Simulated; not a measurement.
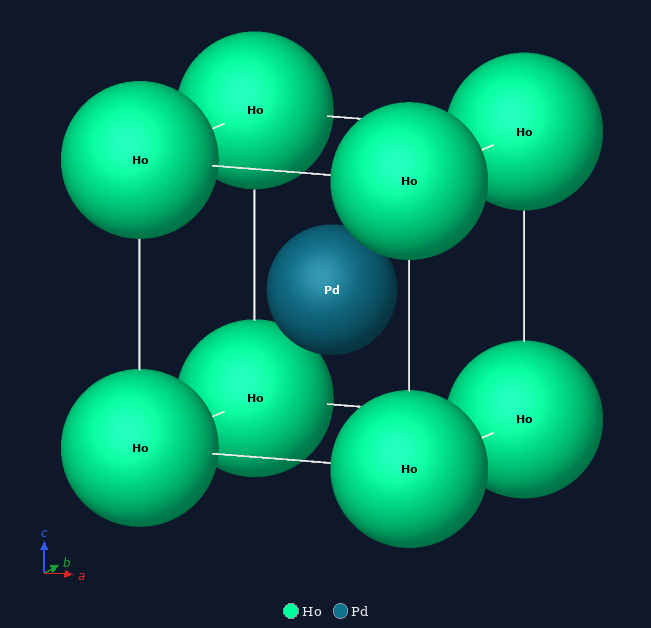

Spheres-only drawing of the structure, looking slightly off an axis. The parallelepiped is the conventional unit cell.

Cell dimensions are a = 3.43 Å, b = 3.43 Å, c = 3.43 Å, α = 90.00°, β = 90.00°, γ = 90.00°.

Question: Which compound is drawn?

Answer: HoPd. The cell holds 1 Ho, 1 Pd, counting shared atoms by their share.

Question: Name the space group.

Answer: Pm-3m (No. 221), with Ho on 1a and Pd on 1b.

Question: What is the name of this structure type?

Answer: Caesium chloride (CsCl, B2) type.

The initial geometry was a structure type known for this compound. The cell was then strained or its atoms displaced on purpose. The program was used for an electronic-structure calculation on it.

At this level of theory the run's own cell isn't at rest (compressed, at 6 GPa), so its distances can differ from those at equilibrium, the more so the softer the solid.

The PBE+U single point behind this (2 atoms in its input) took 8 s on 2 threads of Arm Neoverse V2, with a peak memory of 0.45 GiB. The host was shared, and the program was a development build.
